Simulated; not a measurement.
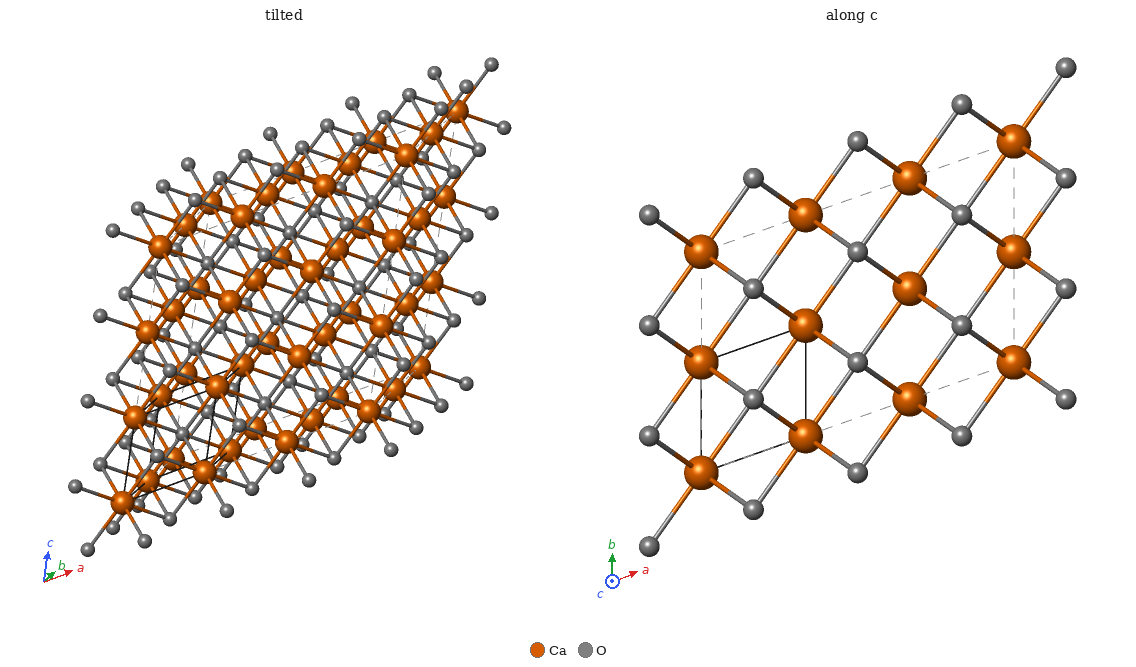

View slightly off an axis and along the c axis, drawn as a ball-and-stick model. 3×2×3 cells are drawn; the solid outline is the simulation cell. Some atoms of the next cells are drawn as well.

Input deck:
```yaml
crystal:
  lattice:
    - [0.0, 2.3016481058, 2.3016481058]
    - [2.3016481058, 0.0, 2.3016481058]
    - [2.3016481058, 2.3016481058, 0.0]
  atoms:
    - { symbol: Ca, position: [0.0, 0.0, 0.0] }
    - { symbol: O, position: [0.5, 0.5, 0.5] }
kpoints:
  mp_grid: { grid: [10, 10, 10] }
  band_path:
    path:
      - [0.0, 0.0, 0.0]
      - [0.5, 0.0, 0.5]
      - [0.625, 0.25, 0.625]
      - [0.375, 0.375, 0.75]
      - [0.5, 0.5, 0.5]
      - [0.5, 0.25, 0.75]
      - [0.0, 0.5, 0.5]
    npoints: 1
hamiltonian:
  xc: r2scan
scf:
  occupations: { method: fixed }
  n_extra_bands: 4
output:
  forces: true
  stress: true
  eigenvalues: true
  write_density: true
  write_potential: true
  elf: true
  volumetric_format: npy
```
Run as:
```sh
dft run input.yaml --threads 4 --pin off --max-ram 4608MiB --backend cpu --events-out ev --progress --plain --runs-dir out
```

Calculation details: unnamed code, DFT, r2SCAN, plane waves, PAW; a cutoff energy of 500 eV, a 10×10×10 grid in reciprocal space, no spin polarisation.

What is the band gap, if any?

An insulator at this level, with a gap of 4.13 eV, indirect; the smallest direct gap is 4.46 eV.

What is the pressure at this volume?

The computed pressure is 18.6 GPa (compressed: it would expand).

Provenance: a structure type filled with these elements by a generator (whether the compound takes this form wasn't checked). The cell was then strained or its atoms displaced on purpose. A calculation with the program used it as input.

At this level of theory the cell isn't at rest (compressed, at 19 GPa), so its distances can differ from those at equilibrium, the more so the softer the solid.

Timing: the r2SCAN single point behind this (2 atoms in its input) took 3.3 s (wall time) on 4 threads of Intel Xeon at 2.5 GHz (Skylake/Cascade Lake), with a peak memory of 0.37 GiB. The host was shared, and the program was a development build.
